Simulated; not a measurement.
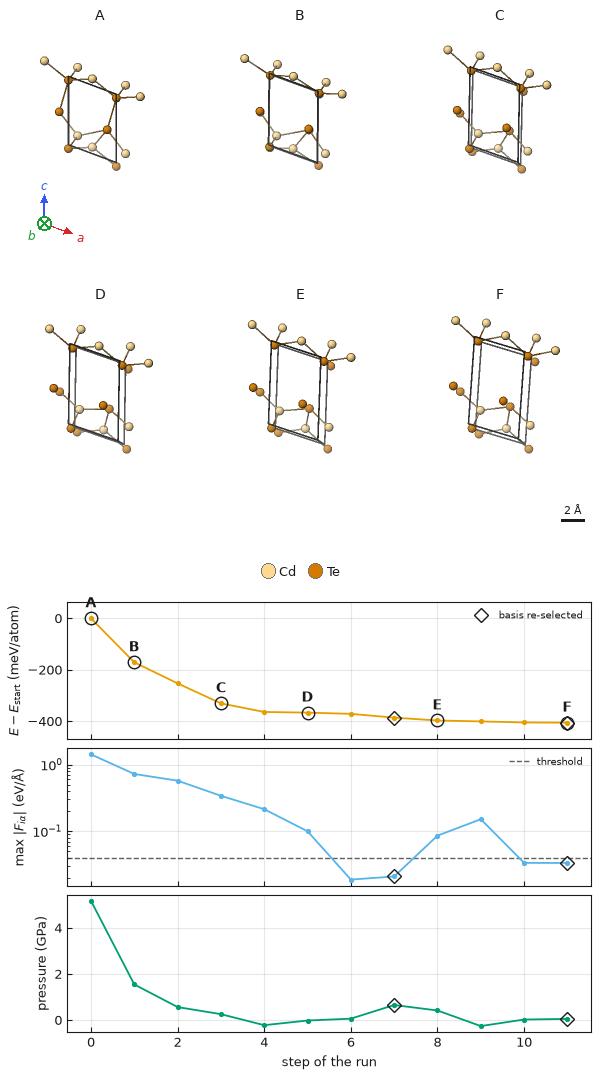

Frames of a relaxation of solid CdTe (a generated structure, set up in P1) (coarse preliminary run), marked on the history of the run. Style: ball-and-stick. Shown: the cell of the calculation, reduced to other axes, along the b axis. Lengths and directions refer to the drawn axes.

Computed with DFT PBE, scalar-relativistic, plane waves, PAW. Set-up: plane-wave cutoff 420 eV; k-point mesh 4 × 4 × 4; occupations gaussian; smearing width 0.1 eV; no spin polarisation; cell and atoms relaxed; force threshold 0.04 eV/Å; at most 70 steps.

> What happens along the run?

After 9 accepted moves (11 points after the start) the energy has fallen by 406 meV per atom. The largest force component goes from 1.4 to 0.033 eV/Å. Pressure: 5.17 GPa at the start and 0.05 GPa at the end. The SCF was repeated twice at an unchanged geometry on a basis and grid sized afresh for the cell, which shifted the energy by 14.8 meV per atom at most. A Te atom moves most relative to the cell: 0.69 Å roughly along [−3 −1 −2]. Largest moves by element: Te 0.69 Å, Cd 0.61 Å. Cell: a 4.557 → 4.559 Å (0.0 %), b 6.563 → 6.593 Å (+0.5 %), c 6.563 → 8.253 Å (+25.8 %), α 115.0° → 116.7°, β 102.6° → 99.2°, γ 102.6° → 89.9°. Volume +34.1 %. Near-neighbour distances that change, for instance: Te–Te 2.869 → 4.459 Å, Cd–Cd 2.678 → 4.071 Å, Cd–Te 2.640 → 2.803 Å, Cd–Te 2.939 → 2.804 Å. Bond angles that change, for instance: Cd–Te–Cd 60.5° → 93.8°, Te–Cd–Te 101.6° → 125.8°, Te–Cd–Te 146.2° → 125.3°. The space group stays P1 (No. 1). Energy changes below include the shifts from bases selected anew. From step 0 to 1: a Te atom moves most (0.20 Å), volume +8.0 %, energy −171 meV per atom. From step 1 to 3: a Cd atom moves most (0.31 Å), volume +11.9 %, energy −160 meV per atom. From step 3 to 5: a Cd atom moves most (0.32 Å), volume +2.8 %, energy −36.0 meV per atom. From step 5 to 8: Cd atoms move most (0.16 Å), volume +4.5 %, energy −30.5 meV per atom. From step 8 to 11: a Te atom moves most (0.09 Å), volume +3.3 %, energy −8.6 meV per atom.

```csv
step,"E − E(0), meV/atom","largest force component, eV/Å","pressure, GPa","volume, Å³/atom",note
0,0.00,1.4223,5.17,40.645,
1,-170.91,0.7226,1.55,43.900,
2,-252.79,0.5733,0.57,46.670,
3,-330.47,0.3403,0.26,49.142,
4,-363.89,0.2141,-0.22,50.631,
5,-366.47,0.0999,-0.02,50.527,
6,-371.19,0.0188,0.06,50.449,
7,-385.95,0.0210,0.65,50.449,"same geometry, new basis"
8,-396.95,0.0859,0.42,52.776,
9,-400.61,0.1515,-0.26,54.622,
10,-404.64,0.0336,0.02,54.504,
11,-405.53,0.0334,0.05,54.504,"same geometry, new basis"
```

Time and hardware: the PBE cell relaxation behind this (4 atoms in its input) took 4 min (wall time) on one thread of Arm Neoverse V2, with a peak memory of 0.55 GiB. The command was `dft run input.yaml --threads 1 --pin off --max-ram 2560MiB --backend cpu --events-out ev --progress --plain --runs-dir out`. The host was shared, so the time is rough. The program was a development build.
